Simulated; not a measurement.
Input file:

```
crystal:
  lattice:
    - [4.03758, 0.0, 0.0]
    - [-2.01879, 3.496647, 0.0]
    - [0.0, 0.0, 9.89001]
  atoms:
    - { symbol: In, position: [0.0, 0.0, 0.0] }
    - { symbol: P, position: [0.66666667, 0.33333333, 0.16666667] }
    - { symbol: In, position: [0.33333333, 0.66666667, 0.33333333] }
    - { symbol: P, position: [0.0, 0.0, 0.5] }
    - { symbol: In, position: [0.66666667, 0.33333333, 0.66666667] }
    - { symbol: P, position: [0.33333333, 0.66666667, 0.83333333] }
basis:
  ecutwfc: 420
kpoints:
  mp_grid: { grid: [12, 12, 4] }
hamiltonian:
  xc: pbe
scf:
  occupations: { method: gaussian, width: 0.1 }
output:
  forces: true
  stress: true
  eigenvalues: true
  write_density: true
  write_potential: true
  elf: true
  volumetric_format: npy
relax:
  adjacent_minimum: "off"
  f_tol: 0.005
  max_steps: 80
  cell: { stress_tol: 0.05 }
```

Run with:

```sh
dft run input.yaml --threads 1 --pin off --max-ram 2560MiB --backend cpu --events-out ev --progress --plain --runs-dir out
```

The fields are those of the relaxed geometry.

Space group Fm-3m; a generated structure, not necessarily the stable one.

Level of theory: DFT PBE, scalar-relativistic, plane waves, PAW.

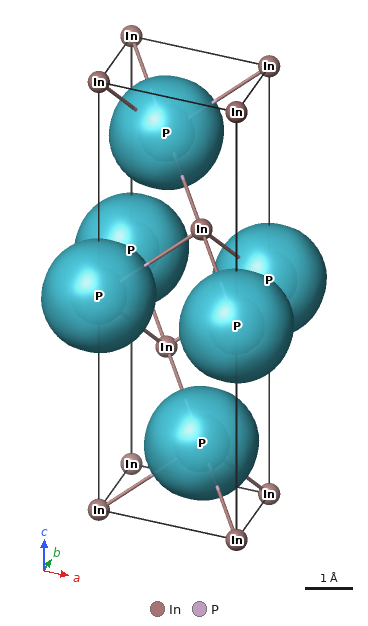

InP. Isosurface of the electron localisation function at 0.65 (cyan), seen slightly off an axis. Core shells and regions of very low density are left out. Sticks mark near contacts.

Describe the localisation domains.

Answer. The ELF exceeds this value in three regions wrapped around P (the valence shell of each), counted in one cell of 6 atoms. Any copies at cell faces, edges or corners count once. Along the contacts the grid gives the following. In–P (2.77 Å): the ELF peaks at about 0.85 in the valence shell of P, 0.9 Å from its nucleus, and drops to about 0.20 between the two atoms.

Does the calculation make it a metal, or give it a gap?

Answer. It has no gap at the Fermi level at this level of theory.

Timing: a run of the PBE cell relaxation behind this (6 atoms in its input) took 5.5 min on one thread of Intel Xeon at 2.5 GHz (Skylake/Cascade Lake), with a peak memory of 0.57 GiB. The host was shared, so the time is rough. The program was a development build.
